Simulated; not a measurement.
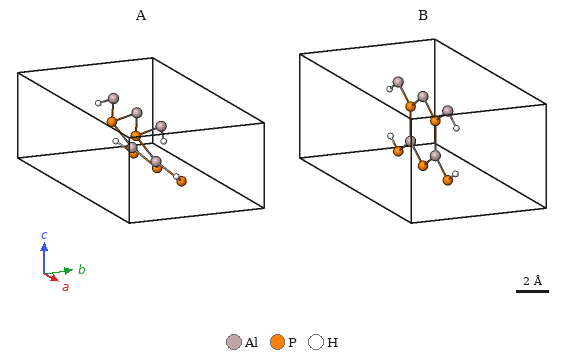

Two geometries of a wire of composition Al5P5H4, drawn at one scale. One is the start of a relaxation, the other its converged end. Style: ball-and-stick. Shown: the cell of the calculation, with the vacuum cut short, slightly off an axis.

These are results of an electronic-structure code, DFT PBE, scalar-relativistic, plane waves, PAW, not measurements. (plane-wave cutoff 420 eV; k-point mesh 1 × 1 × 5; occupations gaussian; smearing width 0.05 eV; no spin polarisation; cell relaxed at fixed a, b, alpha, beta, gamma; force threshold 0.02 eV/Å; at most 45 steps)

Q: Which of the two is the end point?

A: Structure A is the relaxed one. Case: armchair ribbon, 5 formula units a period, edges capped with H. After 29 accepted moves (32 points after the start) the energy has fallen by 0.917 eV per cell of the calculation. The largest force component goes from 0.39 to 0.016 eV/Å. The line search rejected the trial steps at points 12, 21 of the run, counted from 0. At 1 point the geometry stayed and the basis and grid were re-selected for the new cell (energy shift of 6.2 meV per cell of the calculation at most each time). The largest moves relative to the centre of the atoms, 1.19 Å, are those of P atoms. Largest moves by element: P 1.19 Å, H 0.70 Å, Al 0.29 Å. Along the periodic axis the drawn cell goes c 6.823 → 5.597 Å (−18.0 %). Among the contacts that change: Al–P 2.274 → 2.322 Å, H–P 1.420 → 1.436 Å, Al–H 1.600 → 1.593 Å. Bond angles that change, for instance: Al–P–H 120.0° → 91.4°, Al–P–Al 120.0° → 94.0°, Al–P–Al 120.0° → 95.2°. Cost: 2.5 min on 4 threads of Arm Neoverse V2, on a shared host, peak memory 1.2 GiB.
